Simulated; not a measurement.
## Molecular dynamics of Th

The run: molecular dynamics of Th (slab, 24 atoms in the cell). Method and program: DFT PBE-D3(BJ), scalar-relativistic, plane waves, PAW.

One setting was made poor on purpose. The input holds or restrains some coordinates. It belongs to a series of runs on one base structure; here: an input spoilt on purpose.

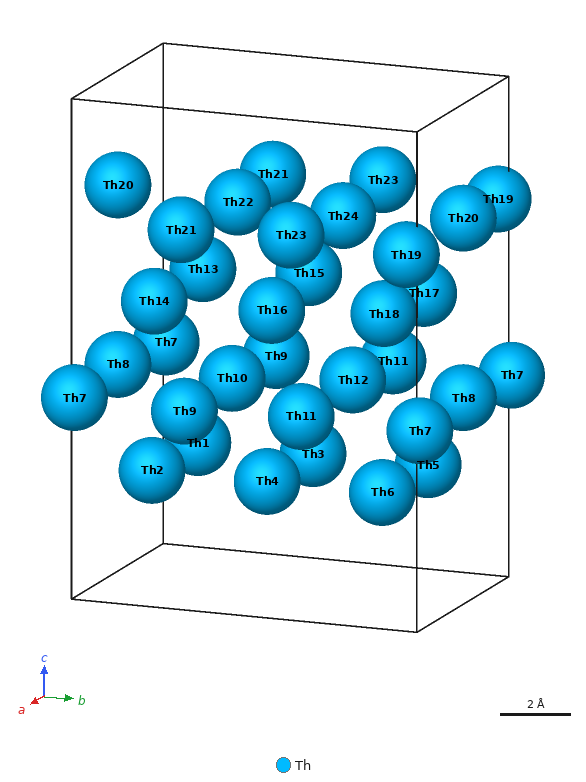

**Figure 1.** The starting structure (spheres-only view of the cell of the calculation, with the vacuum cut short, seen slightly off an axis; atoms are numbered from 1 in the order of the input). An atom can appear more than once, as a periodic image.

**What the run reported**

| quantity | value |
| --- | --- |
| outcome | refused by the program |
| hardware | 4 threads of Intel Xeon @ 2.50GHz (Skylake/Cascade Lake), 16 GiB of memory available, shared host |

The program refused the input: “invalid value for `md.timestep`: must be finite and > 0; got -0.5 fs” A deliberately poor setting: bad input.

**The input**
```yaml
crystal:
  lattice:
    - [7.184205, 0.0, 0.0]
    - [0.0, 10.776307, 0.0]
    - [0.0, 0.0, 20.62]
  atoms:
    - { symbol: Th, position: [0.25, 0.16666667, 0.04849663] }
    - { symbol: Th, position: [0.75, 0.16666667, 0.04849663] }
    - { symbol: Th, position: [0.25, 0.5, 0.04849663] }
    - { symbol: Th, position: [0.75, 0.5, 0.04849663] }
    - { symbol: Th, position: [0.25, 0.83333333, 0.04849663] }
    - { symbol: Th, position: [0.75, 0.83333333, 0.04849663] }
    - { symbol: Th, position: [0.01406277, 0.01218491, 0.16779055] }
    - { symbol: Th, position: [0.49928514, 0.00150433, 0.17380994] }
    - { symbol: Th, position: [0.03293854, 0.33562639, 0.16519519] }
    - { symbol: Th, position: [0.48952048, 0.3294723, 0.16863881] }
    - { symbol: Th, position: [-0.0117765, 0.66193275, 0.16952244] }
    - { symbol: Th, position: [0.46254828, 0.67148899, 0.1805859] }
    - { symbol: Th, position: [0.24697912, 0.18053704, 0.3007707] }
    - { symbol: Th, position: [0.74631025, 0.17235184, 0.29349083] }
    - { symbol: Th, position: [0.25418513, 0.48876385, 0.31026993] }
    - { symbol: Th, position: [0.7466256, 0.51249682, 0.29649629] }
    - { symbol: Th, position: [0.24584897, 0.81939621, 0.29554831] }
    - { symbol: Th, position: [0.75426165, 0.83910548, 0.3082976] }
    - { symbol: Th, position: [-0.01503308, -0.03447832, 0.41830809] }
    - { symbol: Th, position: [0.48227521, -0.0030759, 0.43218617] }
    - { symbol: Th, position: [-0.01418501, 0.31332277, 0.42308741] }
    - { symbol: Th, position: [0.48374033, 0.34391649, 0.4241116] }
    - { symbol: Th, position: [0.02156893, 0.64136032, 0.43374275] }
    - { symbol: Th, position: [0.51875246, 0.65774599, 0.42249482] }
basis:
  ecutwfc: 420.0
kpoints:
  mp_grid: { grid: [2, 1, 1] }
hamiltonian:
  xc: pbe
  dispersion: d3bj
scf:
  occupations: { method: fermi_dirac, width: 0.1 }
  lower_state_search: "off"
  max_iter: 78
md:
  timestep: -0.5
  n_steps: 25
  ensemble: nvt_langevin
  temperature: 1050.0
  initial_velocities: maxwell_boltzmann
  seed: 236570
  friction: 0.5
  constraints: [{ sites: [0, 1, 2, 3, 4, 5] }]
```

Command:
```bash
dft run input.yaml --threads 4 --pin off --max-ram 10240MiB --backend cpu --events-out ev --progress --plain --runs-dir out
```

**What the program printed**
```
Error: invalid value for `md.timestep`: must be finite and > 0; got -0.5 fs
```

Run time: the PBE-D3(BJ) dynamics run behind this (24 atoms in its input) lasted 0.04 s of wall time on 4 threads of Intel Xeon Platinum 8259CL (Skylake/Cascade Lake). The machine was shared with other jobs. The program was a development build.
